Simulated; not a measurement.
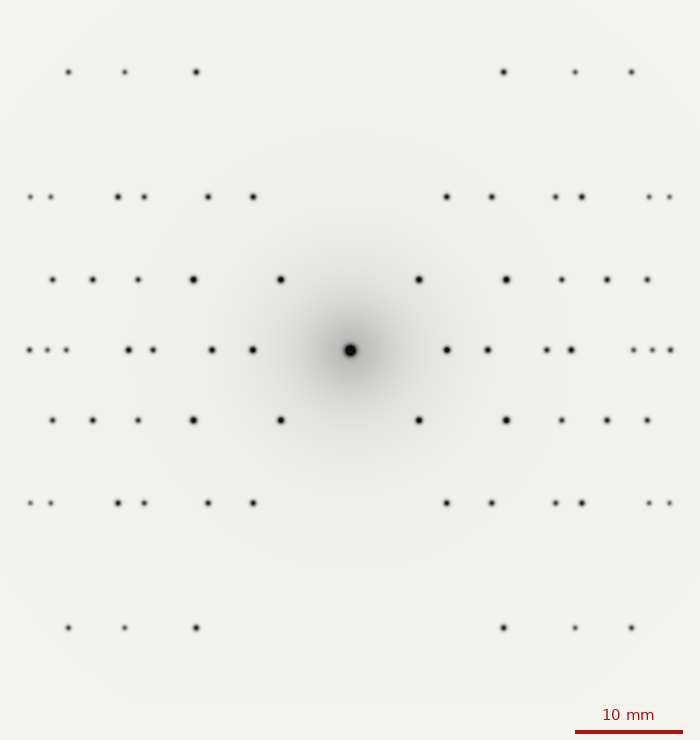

Simulated X-ray rotation photograph: Mo Kα radiation (λ = 0.7107 Å), cylindrical film of radius 28.65 mm unrolled, rotation axis vertical and normal to the beam, kinematic intensities without Lorentz or polarisation factors, the film spanning ±63° about the beam; spots down to d = 0.67 Å.

### Measure the layer lines and find the identity period along the axis.

The first layer line lies 6.6 mm from the equator, so tan ν = 0.231, sin ν = 0.225 and the period is λ/sin ν = 3.16 Å. Further lines follow at 14.4, 26.2 mm.

The crystal is Pt, space group Im-3m (No. 229), a = 3.163 Å. Structure: the input geometry of an electronic-structure calculation (not necessarily at equilibrium); the starting structure was generated, so it need not be a known form of this composition.

### About which axis was it rotated?

About [001] (or an equivalent direction), whose length in the conventional cell is 3.163 Å.

Cost: the PBE single point behind this needed 6.3 s of wall time on 2 threads (processor not recorded). The program was a development build.
